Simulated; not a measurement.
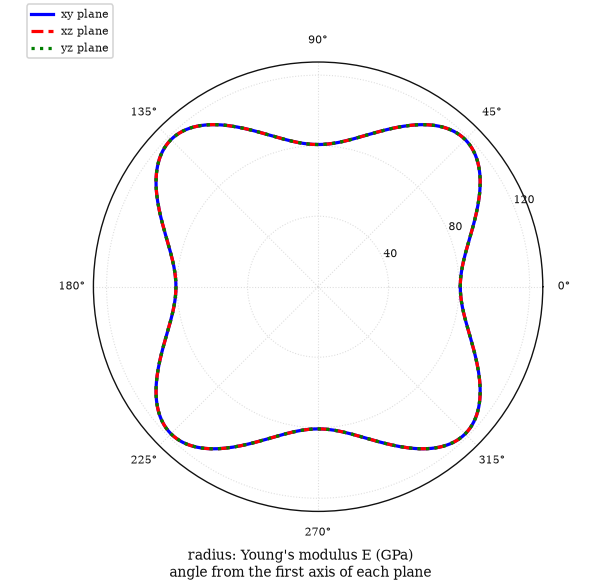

Plotted: Young's modulus as a function of direction in the xy, xz and yz planes for LiF, space group Fm-3m (No. 225) (cell built by us, not taken from a database).

Starting cell:
```yaml
crystal:
  lattice:
    - [0.00000, 2.03401, 2.03401]
    - [2.03401, 0.00000, 2.03401]
    - [2.03401, 2.03401, 0.00000]
  atoms:
    - { symbol: Li, position: [0.50000, 0.50000, 0.50000] }
    - { symbol: F, position: [0.00000, 0.00000, 0.00000] }
```

Method: elastic stress-strain coefficients at zero temperature from small strains of the given cell, Voigt order xx yy zz yz xz xy, Cartesian axes of the cell vectors; plane waves with PAW datasets, Γ-centred k mesh. Level: PBE, no spin polarisation.

```tsv
setting	value
wave cutoff	420 eV
k mesh	12×12×12
occupations	fixed
ions	relaxed
strain amplitude	0.002
```

This calculation gives: bulk modulus 67.5 GPa, shear modulus 46.2 GPa, least Young's modulus over all directions 80.6 GPa and largest 139.6 GPa.

Now F is replaced by Cl on all its sites, which gives LiCl in the same structure (cell of 17.08 Å³/atom against 8.42). The second calculation uses k mesh 8×8×8. How do these quantities change?

The bulk modulus falls from 67.5 to 31.8 GPa (−53 %), the shear modulus falls from 46.2 to 20.3 GPa (−56 %), the least Young's modulus over all directions falls from 80.6 to 38.5 GPa (−52 %) and the largest falls from 139.6 to 59.2 GPa (−58 %).

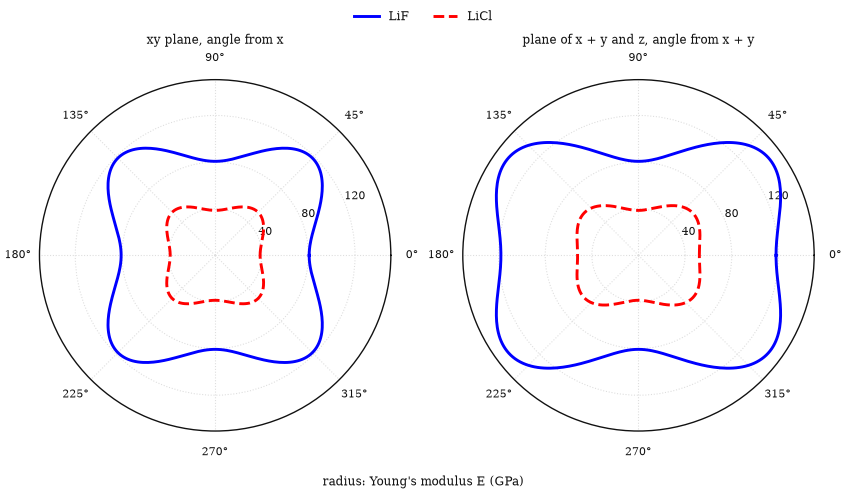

The two results together.

Of two timed runs behind this (PBE elastic-constant; inputs of 2 atoms), the shorter needed 4.9 s of wall time and the longer 12 s, on one thread of Intel Xeon Platinum 8259CL (Skylake/Cascade Lake) or Intel Xeon Platinum 8488C (Sapphire Rapids). Launch command: `dft run input.yaml --threads 1 --pin off --max-ram 2560MiB --backend cpu --events-out ev --progress --plain --runs-dir out`. The hosts were shared, so the times are rough. The program was a development build.
